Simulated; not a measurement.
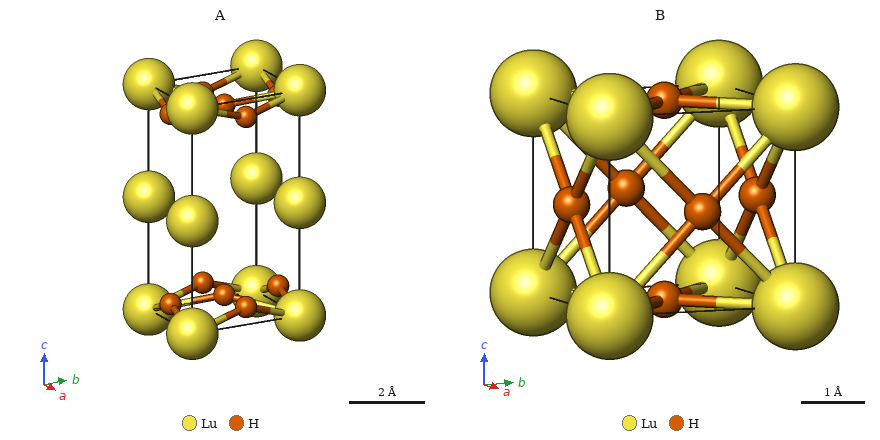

Two structures of LuH$_{3}$, each relaxed to rest (conventional cells in solid outline, small ones repeated, not to one scale). Method: DFT PBE, scalar-relativistic, plane waves, PAW, without spin polarisation.

Characterise the two forms.

Answer. A: 8 atoms a cell on a primitive hexagonal lattice, P6/mmm. B: Cu₃Au (L1₂) type, Pm-3m.

What is the energy order of the two?

Answer. B is lower, by 686 meV/atom at this level of theory (energies at zero smearing). Volumes: A 11.7, B 8.3 Å³/atom.

One or both may be structure types tried for this composition rather than known phases.

Cost: of two timed runs behind this (PBE cell relaxation), the shorter took 4.2 s of wall time and the longer 1.7 min, on one thread of Arm Neoverse V1 or Intel Xeon 6975P-C (Granite Rapids). Shared hosts; development build.
